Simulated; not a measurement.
```
CELL_PARAMETERS angstrom
5.50530 0.00000 0.00000
0.00000 0.00000 -5.50530
0.00000 5.50530 0.00000
ATOMIC_POSITIONS crystal
Ga 0.50000 0.50000 0.00000
Ga 0.00000 0.50000 0.50000
Ga 0.00000 0.00000 0.00000
Ga 0.50000 0.00000 0.50000
P 0.25000 0.75000 0.25000
P 0.75000 0.75000 0.75000
P 0.75000 0.25000 0.25000
P 0.25000 0.25000 0.75000
```

Space group F-43m; a generated structure, not necessarily the stable one.

Theory: DFT HSE06, scalar-relativistic, plane waves, PAW.

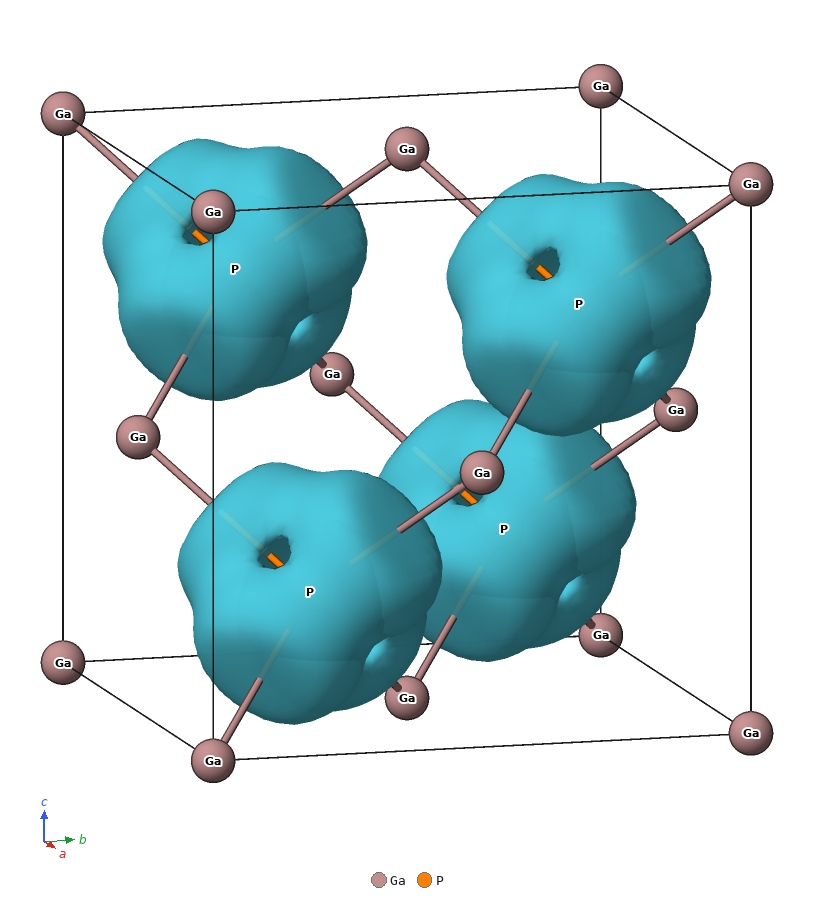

GaP. Isosurface of the electron localisation function at 0.7 (cyan), seen slightly off an axis. Core shells and regions of very low density are left out. Sticks mark near contacts.

**What do the ELF domains correspond to?**

The ELF exceeds this value in four regions on P in which the atom's valence shell and bonds are merged, counted in one cell of 8 atoms. Regions shared between cells count once. Profiles from the grid: Ga–P (2.38 Å): the ELF peaks at about 0.90 in the valence shell of P, 0.9 Å from its nucleus, and is about 0.80 at the midpoint.

**Does the calculation make it a metal, or give it a gap?**

It is gapped, with a Kohn–Sham gap of 2.3 eV at the computed k-points, an upper bound to the gap of this method.

The HSE06 single point behind this (2 atoms in its input) took 5 min of wall time on one thread of Arm Neoverse V1, with a peak memory of 1.2 GiB. The command was `dft run input.yaml --threads 1 --pin off --max-ram 2560MiB --backend cpu --events-out ev --progress --plain --runs-dir out`. The host was shared, and the program was a development build.
